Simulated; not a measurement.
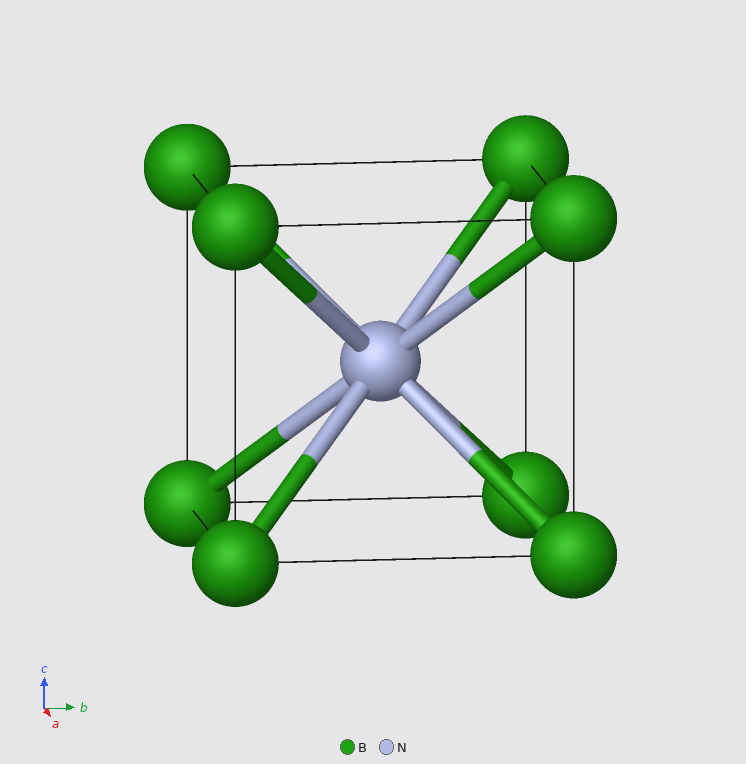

The structure above is drawn in ball-and-stick style and viewed from a general direction. The conventional unit cell is outlined; an atom on or near a face, edge or corner is repeated at each equivalent position.

BN, space group Pm-3m (No. 221), a = 2.31 Å, b = 2.31 Å, c = 2.31 Å, α = 90.00°, β = 90.00°, γ = 90.00°.

Computational set-up: unnamed code, DFT, HSE06, plane waves, PAW, a basis cut at 420 eV, a 6×6×6 mesh of k-points, Fermi-Dirac smearing of 0.02 eV, no spin polarisation.

Question: Predict the gap.

Answer: No gap: in this calculation bands cross the Fermi level.

Question: How far is the cell from zero pressure?

Answer: The computed pressure is -7.0 GPa (stretched: it would shrink).

Origin of the cell: a structure type filled with these elements by a generator (whether the compound takes this form wasn't checked). Earlier steps of the study may have refined or changed the cell and positions. It was the input of a calculation with the program.

At this level of theory the cell isn't at rest (stretched, at -7 GPa), so its distances can differ from those at equilibrium, the more so the softer the solid.

The HSE06 single point behind this (2 atoms in its input) needed 6.8 s (wall time) on 4 threads of Arm Neoverse V2, with a peak memory of 0.49 GiB. Command: `dft run input.yaml --threads 4 --pin off --max-ram 3686MiB --backend cpu --events-out ev --progress --plain --runs-dir out`. The host was shared, and the program was a development build.
